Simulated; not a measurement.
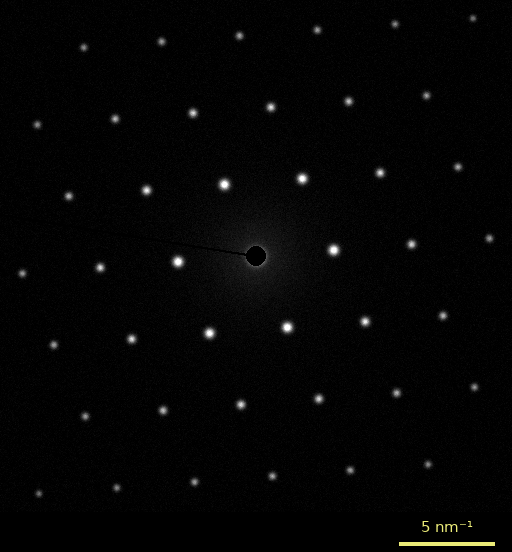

Kinematic zone-axis pattern, calculated for 200 keV electrons with B = 0.3 Å².

Phase: Ta, space group Fm-3m (No. 225), a = 4.21 Å. Structure: the input geometry of an electronic-structure calculation (not necessarily at equilibrium); the starting structure was generated, so it need not be a known form of this composition.

```tsv
atom	site	symmetry	x	y	z
Ta	4a	m-3m	0.0000	0.0000	0.0000
```

### Measure the pattern against the scale bar and name the zone.

The spots form a centred rectangular net with both shortest vectors at d = 2.43 Å, 70.5° apart. They index as -1 1 -1 and -1 1 1, so the zone axis is [110] (or an equivalent direction of <110>).

Timing: the r2SCAN single point behind this took 9.3 s (wall time) on 2 threads (processor not recorded). The program was a development build.
